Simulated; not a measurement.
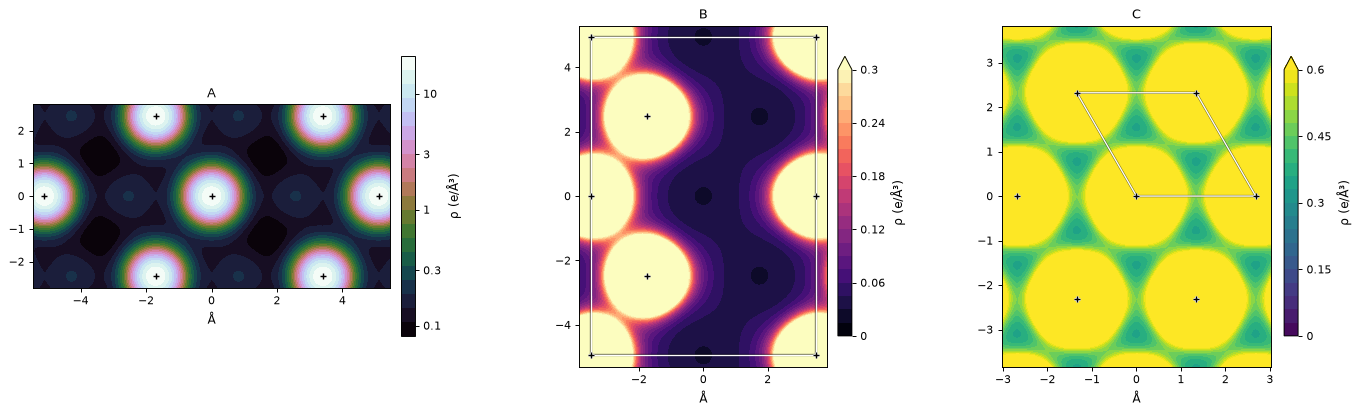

The valence pseudo-density of 3 systems, each on a plane through atoms (crosses mark nuclei in the plane).

Method: DFT, revPBE, plane waves (420 eV) with PAW, scalar-relativistic.

System 1: La, the (110) plane of the conventional cell. Space group Fd-3m; set up as La, diamond; a generated structure, not necessarily the stable one; changed on purpose from its base cell (volume × 1.12); computed pressure about −3 GPa in this cell.

System 2: Ir, the (001) plane of the conventional cell. Space group P6₃/mmc; set up as Ir, hcp; a generated structure, not necessarily the stable one; changed on purpose from its base cell (volume × 0.92); computed pressure about 34 GPa in this cell; computed without spin polarisation.

```cif
data_structure
_symmetry_space_group_name_H-M 'P 1'
_symmetry_Int_Tables_number 1
_cell_length_a 2.6810
_cell_length_b 2.6810
_cell_length_c 4.3478
_cell_angle_alpha 90.000
_cell_angle_beta 90.000
_cell_angle_gamma 120.000
_cell_volume 27.06
loop_
_atom_site_label
_atom_site_type_symbol
_atom_site_fract_x
_atom_site_fract_y
_atom_site_fract_z
_atom_site_occupancy
Ir1 Ir 0.33333 0.66667 0.25000 1
Ir2 Ir 0.66667 0.33333 0.75000 1
```

System 3: Ag, the (100) plane of the conventional cell. Space group C2/c; set up as Ag, beta-Sn type; a generated structure, not necessarily the stable one; a base cell at its own volume.

```yaml
crystal:
  lattice:
    - [0.35344, 0.35344, -2.90854]
    - [3.60960, -3.60960, 0.00000]
    - [-3.41607, -3.41607, -0.80694]
  atoms:
    - { symbol: Ag, position: [0.50000, 0.66699, 0.75000] }
    - { symbol: Ag, position: [0.00000, 0.16699, 0.75000] }
    - { symbol: Ag, position: [0.50000, 0.33301, 0.25000] }
    - { symbol: Ag, position: [0.00000, 0.83301, 0.25000] }
```

Q: Which map belongs to which system?

A: Panel A is system 3, Ag: the plane holds Ag. Panel B is system 1, La: the plane holds La. La–La (3.03 Å): ρ is about 0.24 e/Å³ halfway. Panel C is system 2, Ir: the plane holds Ir. Ir–Ir (2.68 Å): ρ at the midpoint is about 0.48 e/Å³.

Time and hardware: 3 timed runs behind this (revPBE equation of state; inputs of 2 atoms) needed 0.98 to 4.6 s of wall time each, on 2 threads of AMD EPYC 9R45 (Zen 5). The hosts were shared, and the program was a development build.
